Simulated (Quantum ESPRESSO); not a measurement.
## Electronic-structure run of Ga6As (part 2 of 2)

The same run, continued: Ga6As (P6/mmm, 7 atoms in the cell); Kohn-Sham DFT of a periodic cell, PBE with D3M, PseudoDojo 0.5 SR PBE standard, no spin polarisation (Quantum ESPRESSO 7.5); cutoff 1142.88 eV, 5×5×4 k-mesh, methfessel-paxton of 0.05 eV. The structure was made by swapping elements on the sites of another compound; it need not be a known phase.

Geometry of the input (Å; fractional positions):
```
4.8888  0.0000  0.0000
-2.4444  4.2338  0.0000
0.0000  0.0000  5.2866
Ga 0.3329  0.0000  0.5000
Ga 0.6671  0.0000  0.5000
Ga -0.0000  0.3329  0.5000
Ga 0.0000  0.6671  0.5000
Ga 0.6671  0.6671  0.5000
Ga 0.3329  0.3329  0.5000
As 0.0000  0.0000  0.0000
```

The program's output, continued
```
          k = 0.0000 0.0000 0.0000 (  9659 PWs)   bands (ev):

   -21.9777 -21.9400 -21.9400 -21.8493 -21.8493  -9.7244  -9.7241  -7.9302
    -7.5282  -7.5282  -7.5114  -7.5114  -7.1768  -7.1693  -7.0112  -7.0112
    -6.4686  -6.4686  -6.1072  -6.1072  -5.3962  -5.3962  -5.3678  -5.3678
    -4.0839  -4.0839  -4.0703  -4.0703  -3.8181  -3.8181  -3.3110  -3.2578
    -3.2454  -2.4006  -2.3963  -1.5888   3.8124   6.3728   6.3728   6.5912
     6.6420   6.6420   6.7851   7.0035  13.8622  13.8622  14.4226  15.2782
    15.2782  15.9911  15.9911  17.1995  19.7997  20.8328  20.8328  21.3191
    21.3191  22.5605  22.6890  24.7132

          k = 0.0000 0.0000 0.2312 (  9635 PWs)   bands (ev):

   -21.9776 -21.9400 -21.9400 -21.8493 -21.8493  -9.7244  -9.7241  -7.9302
    -7.5282  -7.5282  -7.5114  -7.5114  -7.1769  -7.1702  -7.0112  -7.0112
    -6.4686  -6.4686  -6.1072  -6.1072  -5.3968  -5.3968  -5.3679  -5.3679
    -4.0831  -4.0831  -4.0701  -4.0701  -3.8182  -3.8182  -3.3110  -3.2578
    -3.2454  -2.4006  -2.3963  -1.4964   3.2430   6.3462   6.4488   6.4488
     6.6599   6.6599   6.7938   8.1693  12.6739  12.6739  13.9268  15.6240
    15.6240  17.0920  17.0920  18.0517  19.1795  20.4437  21.0702  21.0702
    22.2798  22.2798  24.0698  24.7059

          k = 0.0000 0.0000-0.4624 (  9570 PWs)   bands (ev):

   -21.9776 -21.9400 -21.9400 -21.8493 -21.8493  -9.7243  -9.7241  -7.9301
    -7.5282  -7.5282  -7.5114  -7.5114  -7.1770  -7.1712  -7.0112  -7.0112
    -6.4686  -6.4686  -6.1072  -6.1072  -5.3973  -5.3973  -5.3680  -5.3680
    -4.0824  -4.0824  -4.0698  -4.0698  -3.8182  -3.8182  -3.3109  -3.2578
    -3.2454  -2.4006  -2.3963  -1.3945   2.7812   6.3328   6.5305   6.5305
     6.6780   6.6780   6.8026   9.0314  12.0378  12.0378  13.8018  15.3232
    15.3232  17.2090  18.7108  18.7108  18.7726  21.1109  21.1109  21.7501
    23.0823  23.8016  23.8017  24.2622

          k = 0.0000 0.2309 0.0000 (  9613 PWs)   bands (ev):

   -21.9777 -21.9400 -21.9400 -21.8493 -21.8492  -9.5676  -9.5596  -7.9288
    -7.8874  -7.7939  -7.4599  -7.3893  -7.3086  -7.2119  -7.1032  -7.0931
    -6.5285  -6.4396  -5.8329  -5.8022  -5.6678  -5.5358  -4.9510  -4.9391
    -4.1801  -4.1306  -4.0269  -3.9915  -3.9305  -3.7601  -3.3369  -3.3082
    -3.2952  -2.6361  -2.6244  -1.3354   3.0370   4.2705   5.4124   5.5700
     6.9973   8.4366   8.8683  10.1427  12.5732  13.3140  13.7635  14.0803
    14.9543  17.5539  17.8548  18.0659  18.4722  18.9247  20.0857  21.2842
    21.7187  23.0650  24.3056  24.5318

          k = 0.0000 0.2309 0.2312 (  9601 PWs)   bands (ev):

   -21.9776 -21.9400 -21.9400 -21.8493 -21.8492  -9.5676  -9.5596  -7.9288
    -7.8874  -7.7939  -7.4599  -7.3893  -7.3086  -7.2119  -7.1033  -7.0940
    -6.5285  -6.4396  -5.8334  -5.8025  -5.6678  -5.5358  -4.9516  -4.9395
    -4.1795  -4.1303  -4.0265  -3.9909  -3.9313  -3.7601  -3.3368  -3.3082
    -3.2952  -2.6360  -2.6242  -1.2416   3.0216   3.8352   5.1715   5.4635
     8.1501   8.4826   8.9129  10.1542  11.6997  12.2907  14.2390  14.7575
    15.6301  17.1099  17.9094  18.5212  18.6550  18.9598  20.5412  21.1911
    21.7026  22.9676  24.2711  24.8718

          k = 0.0000 0.2309-0.4624 (  9622 PWs)   bands (ev):

   -21.9776 -21.9400 -21.9400 -21.8493 -21.8492  -9.5676  -9.5595  -7.9288
    -7.8874  -7.7939  -7.4599  -7.3893  -7.3086  -7.2119  -7.1035  -7.0948
    -6.5285  -6.4396  -5.8339  -5.8027  -5.6678  -5.5357  -4.9522  -4.9399
    -4.1788  -4.1301  -4.0262  -3.9903  -3.9320  -3.7601  -3.3367  -3.3082
    -3.2952  -2.6360  -2.6240  -1.1384   2.9172   3.5129   5.0876   5.5168
     8.5348   8.8209   8.9794  10.1938  11.6533  11.6998  13.8637  14.8955
    15.9449  17.2737  18.4781  18.5211  18.8176  18.8881  20.3855  21.2143
    23.4184  23.6812  23.9464  24.4728

          k = 0.0000 0.4619 0.0000 (  9604 PWs)   bands (ev):

   -21.9776 -21.9400 -21.9400 -21.8493 -21.8492  -9.1731  -9.0885  -8.4521
    -8.4012  -7.9060  -7.7722  -7.4938  -7.3197  -7.0221  -6.9231  -6.9070
    -6.6938  -6.3367  -6.2135  -6.1275  -5.0362  -4.6381  -4.6142  -4.5606
    -4.5055  -4.2134  -4.2085  -4.0539  -3.6823  -3.6130  -3.4398  -3.3975
    -3.3737  -3.1613  -3.1335  -0.5496   1.0243   3.7179   4.9744   5.2556
     8.0464  10.4594  11.1416  11.4228  12.6693  13.3103  13.5357  13.7105
    14.5916  14.8426  15.3618  18.4558  19.0619  20.6293  20.7733  22.6564
    23.4914  23.4946  23.9767  24.9720

          k = 0.0000 0.4619 0.2312 (  9584 PWs)   bands (ev):

   -21.9776 -21.9400 -21.9400 -21.8493 -21.8492  -9.1731  -9.0885  -8.4521
    -8.4012  -7.9060  -7.7722  -7.4938  -7.3197  -7.0221  -6.9232  -6.9075
    -6.6939  -6.3368  -6.2143  -6.1277  -5.0361  -4.6381  -4.6146  -4.5619
    -4.5051  -4.2132  -4.2099  -4.0538  -3.6818  -3.6130  -3.4398  -3.3975
    -3.3736  -3.1611  -3.1328  -0.4430   1.1018   3.5175   4.6136   5.0263
     8.9238  10.1343  11.1678  11.7658  11.8851  13.3966  13.9641  14.1544
    14.6203  15.3827  15.5988  17.5343  19.6618  20.2146  20.5680  22.5704
    22.7627  23.2595  24.3235  24.4610

          k = 0.0000 0.4619-0.4624 (  9594 PWs)   bands (ev):

   -21.9776 -21.9400 -21.9400 -21.8493 -21.8492  -9.1731  -9.0885  -8.4521
    -8.4012  -7.9060  -7.7722  -7.4938  -7.3197  -7.0221  -6.9232  -6.9080
    -6.6941  -6.3369  -6.2152  -6.1279  -5.0361  -4.6381  -4.6150  -4.5632
    -4.5047  -4.2131  -4.2113  -4.0537  -3.6813  -3.6130  -3.4398  -3.3975
    -3.3734  -3.1609  -3.1322  -0.3266   1.2071   3.1513   4.3477   5.0808
     8.8018  11.1992  11.2894  11.3397  11.7154  13.5401  13.9563  14.7066
    14.8142  15.2333  16.0335  16.5393  20.2435  20.4296  20.6281  22.5535
    22.5891  23.2580  23.3580  23.5111

          k = 0.2000 0.3464 0.0000 (  9585 PWs)   bands (ev):

   -21.9776 -21.9400 -21.9400 -21.8493 -21.8492  -9.2646  -9.2644  -8.1330
    -8.1326  -8.1046  -7.8776  -7.4715  -7.1593  -7.1513  -6.9738  -6.9600
    -6.6196  -6.3989  -6.0950  -6.0913  -5.1364  -4.9263  -4.6691  -4.6664
    -4.2791  -4.2645  -4.1097  -3.9184  -3.9153  -3.6677  -3.3935  -3.3802
    -3.3760  -3.0085  -3.0075  -0.8104   2.0372   2.6087   4.7289   7.7368
     7.7387   7.9445  11.3456  11.8399  12.3158  12.4180  13.1307  13.4977
    14.9862  15.9928  17.6190  17.8658  19.1960  19.6184  19.9743  22.9193
    23.3043  23.5933  23.5991  24.3202

          k = 0.2000 0.3464 0.2312 (  9624 PWs)   bands (ev):

   -21.9776 -21.9400 -21.9400 -21.8493 -21.8492  -9.2646  -9.2643  -8.1330
    -8.1326  -8.1046  -7.8776  -7.4715  -7.1593  -7.1513  -6.9739  -6.9606
    -6.6197  -6.3991  -6.0957  -6.0916  -5.1363  -4.9263  -4.6701  -4.6668
    -4.2786  -4.2643  -4.1110  -3.9180  -3.9150  -3.6678  -3.3935  -3.3802
    -3.3758  -3.0082  -3.0070  -0.7110   2.1659   2.6332   3.8824   7.8025
     7.8243   8.7540  10.8429  11.2618  12.3258  12.4591  14.0054  14.5932
    15.0117  15.4037  17.4823  17.7478  18.6584  19.7055  21.1838  22.3481
    23.0783  23.1415  23.4557  24.1986

          k = 0.2000 0.3464-0.4624 (  9592 PWs)   bands (ev):

   -21.9776 -21.9400 -21.9400 -21.8493 -21.8492  -9.2646  -9.2643  -8.1330
    -8.1326  -8.1046  -7.8776  -7.4715  -7.1593  -7.1513  -6.9740  -6.9612
    -6.6198  -6.3992  -6.0964  -6.0918  -5.1363  -4.9262  -4.6711  -4.6673
    -4.2782  -4.2640  -4.1123  -3.9176  -3.9148  -3.6678  -3.3935  -3.3802
    -3.3757  -3.0080  -3.0066  -0.6020   2.4322   2.6582   3.1034   7.8546
     7.8782   8.9319  10.6866  11.9247  12.2400  12.4788  13.9372  14.8639
    14.9269  15.7356  17.4101  17.5842  18.3736  20.4772  20.6804  22.3011
    22.7932  23.0205  23.4587  23.8101

          k = 0.2000 0.5774 0.0000 (  9614 PWs)   bands (ev):

   -21.9776 -21.9400 -21.9400 -21.8492 -21.8492  -8.9134  -8.7167  -8.7040
    -8.5218  -8.1577  -8.1371  -7.2788  -7.2668  -7.0676  -6.8378  -6.7790
    -6.7745  -6.3062  -6.3006  -6.2914  -4.6200  -4.6032  -4.5055  -4.3833
    -4.3654  -4.3060  -4.1993  -4.1742  -3.7060  -3.5311  -3.5235  -3.4518
    -3.3752  -3.3749  -3.3563   0.0941   0.6517   2.0796   4.7303   7.5991
     8.5947  10.2370  10.8119  10.9969  11.6589  12.7174  13.2377  14.7482
    15.1423  15.1826  16.1986  19.1286  19.2270  20.6894  20.8014  21.7618
    22.1397  23.1373  23.4612  23.7208

          k = 0.2000 0.5774 0.2312 (  9584 PWs)   bands (ev):

   -21.9776 -21.9400 -21.9400 -21.8492 -21.8492  -8.9134  -8.7167  -8.7040
    -8.5218  -8.1577  -8.1370  -7.2788  -7.2668  -7.0675  -6.8379  -6.7792
    -6.7747  -6.3063  -6.3015  -6.2919  -4.6199  -4.6029  -4.5063  -4.3854
    -4.3659  -4.3058  -4.1993  -4.1742  -3.7060  -3.5311  -3.5235  -3.4519
    -3.3749  -3.3740  -3.3558   0.2585   0.6786   2.1403   3.9310   7.5849
     9.4584   9.8582  10.8635  11.0377  11.1220  13.7602  14.3098  14.7818
    15.0967  15.1994  15.6370  17.9169  19.4966  20.4569  21.0848  21.8420
    22.0281  23.3855  23.4664  24.2457

          k = 0.2000 0.5774-0.4624 (  9590 PWs)   bands (ev):

   -21.9776 -21.9400 -21.9400 -21.8492 -21.8492  -8.9134  -8.7166  -8.7039
    -8.5218  -8.1577  -8.1370  -7.2788  -7.2668  -7.0675  -6.8380  -6.7793
    -6.7750  -6.3064  -6.3024  -6.2923  -4.6198  -4.6026  -4.5071  -4.3874
    -4.3664  -4.3057  -4.1992  -4.1741  -3.7060  -3.5311  -3.5236  -3.4519
    -3.3745  -3.3731  -3.3554   0.4576   0.7060   2.2508   3.2234   7.6224
     9.0003  10.0368  11.0584  11.1106  12.1704  13.9140  14.6697  14.9788
    15.0998  15.1003  15.2644  17.5397  19.5971  20.2843  20.6308  21.3417
    22.4038  23.0098  23.2658  23.5191

     the Fermi energy is    13.9402 ev

!    total energy              =   -1126.72727330 Ry
     estimated scf accuracy    <          1.4E-09 Ry
     smearing contrib. (-TS)   =      -0.00011372 Ry
     internal energy E=F+TS    =   -1126.72715957 Ry

     The total energy is F=E-TS. E is the sum of the following terms:
     one-electron contribution =    -874.03496839 Ry
     hartree contribution      =     521.98610260 Ry
     xc contribution           =    -302.11130655 Ry
     ewald contribution        =    -470.20033110 Ry
     DFT-D3 Dispersion         =      -2.36665613 Ry

     convergence has been achieved in  14 iterations

     Forces acting on atoms (cartesian axes, Ry/au):

     atom    1 type  1   force =     0.01103388    0.00000000   -0.00000000
     atom    2 type  1   force =    -0.01103388   -0.00000000   -0.00000000
     atom    3 type  1   force =    -0.00551694    0.00955562    0.00000000
     atom    4 type  1   force =     0.00551694   -0.00955562    0.00000000
     atom    5 type  1   force =    -0.00551694   -0.00955562    0.00000000
     atom    6 type  1   force =     0.00551694    0.00955562    0.00000000
     atom    7 type  2   force =     0.00000000    0.00000000    0.00000000

     Total force =     0.027027     Total SCF correction =     0.000316

     Computing stress (Cartesian axis) and pressure

          total   stress  (Ry/bohr**3)                   (kbar)     P=     1646.15
   0.01707696   0.00000000   0.00000000         2512.11        0.00        0.00
   0.00000000   0.01707696   0.00000000            0.00     2512.11        0.00
   0.00000000   0.00000000  -0.00058295            0.00        0.00      -85.75

=------------------------------------------------------------------------------=
   JOB DONE.
=------------------------------------------------------------------------------=
```

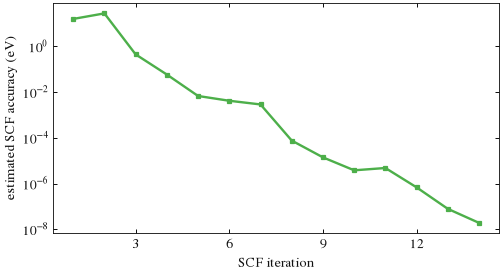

Convergence of the self-consistent field: estimated SCF accuracy against the iteration. The field takes 14 iterations in all.

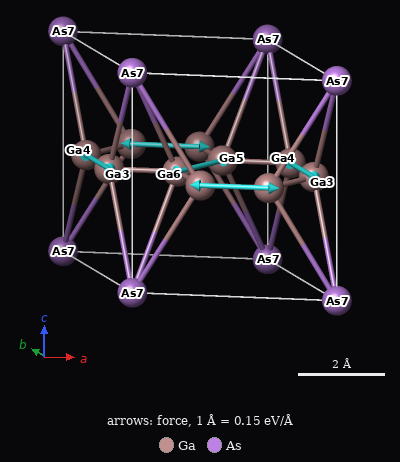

Forces on the atoms as teal arrows (ball-and-stick view of the cell of the calculation, seen slightly off an axis; atoms are numbered from 1 in the order of the input). The largest act on all 6 Ga atoms (0.28 eV/Å). The geometry is not a stationary point of this energy.

Summary

```csv
quantity,value
outcome,converged
space group (tolerance 0.01 Å),P6/mmm (191)
electrons treated,93
free energy,−15329.9055 eV
Fermi energy,13.940 eV
gap on the k-point mesh,none (metallic)
pressure,164.62 GPa
largest force (length of the vector),0.284 eV/Å
hardware,"1 thread of AMD EPYC (Zen 3), 16 GiB of memory available, shared host"
wall time,8.1 min
peak memory,0.62 GiB
```

Remarks

Settings noted for this run: k set to [5, 5, 4] (from [6, 6, 5]); mixing_ndim set to 2. Further notes kept with the run: eigenvalues not converged.
